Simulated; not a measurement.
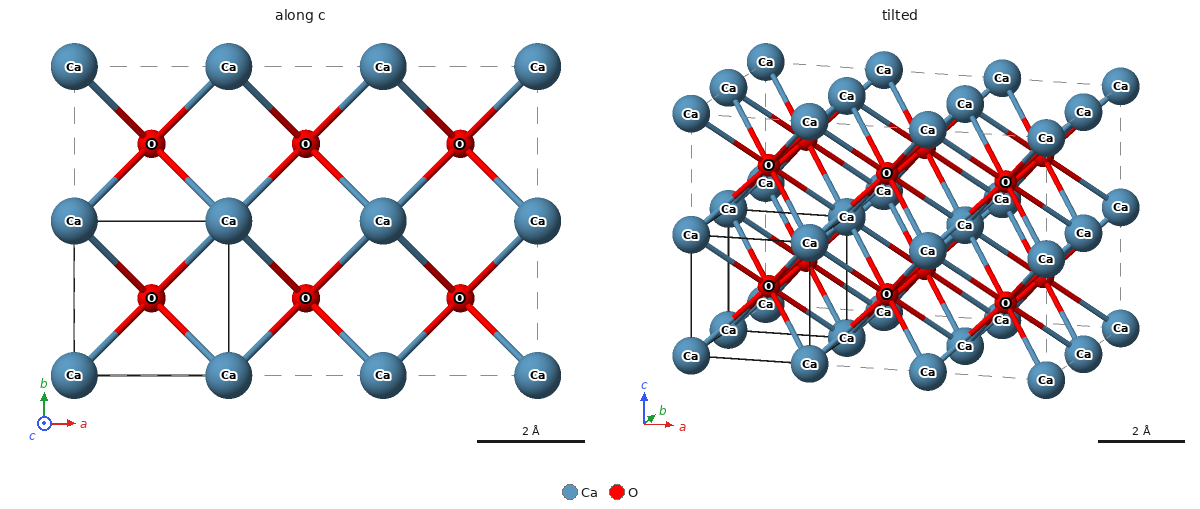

An orthographic ball-and-stick view of the structure, along the c axis and slightly off an axis. Solid lines give the simulation cell, repeated here 3×2×2 times.

This input was run:
```yaml
crystal:
  lattice:
    - [2.9032089672, 0.0, 0.0]
    - [0.0, 2.9032089672, 0.0]
    - [0.0, 0.0, 2.9032089672]
  atoms:
    - { symbol: Ca, position: [0.0, 0.0, 0.0] }
    - { symbol: O, position: [0.5, 0.5, 0.5] }
kpoints:
  mp_grid: { grid: [6, 6, 6] }
hamiltonian:
  xc: pbe0
scf:
  occupations: { method: fixed }
gw:
  n_empty_bands: 134
  ecut_chi: 180
  qp_bands: [v2, c2]
  qp_kpoints: band_edges
  screening: { model: contour_deformation }
```

Theory: G0W0 on PBE0, plane waves, PAW. Numerical settings: a plane-wave cutoff of 420 eV, a 6×6×6 k-point grid, no spin polarisation.

### What is the band gap, if any?

An insulator with a GW gap of 5.99 eV on the k-mesh; by the Kohn–Sham levels that the GW step starts from, with a gap of 5.23 eV, indirect; the smallest direct gap is 5.58 eV.

Provenance: a structure type filled with these elements by a generator (whether the compound takes this form wasn't checked). Earlier steps of the study may have refined or changed the cell and positions. A calculation with the program used it as input.

The run behind this (2 atoms in its input) needed 32 s (wall time) on one NVIDIA H100 GPU, with one thread of AMD EPYC 7R13 (Zen 3). The host was shared with other jobs. The program was a development build.
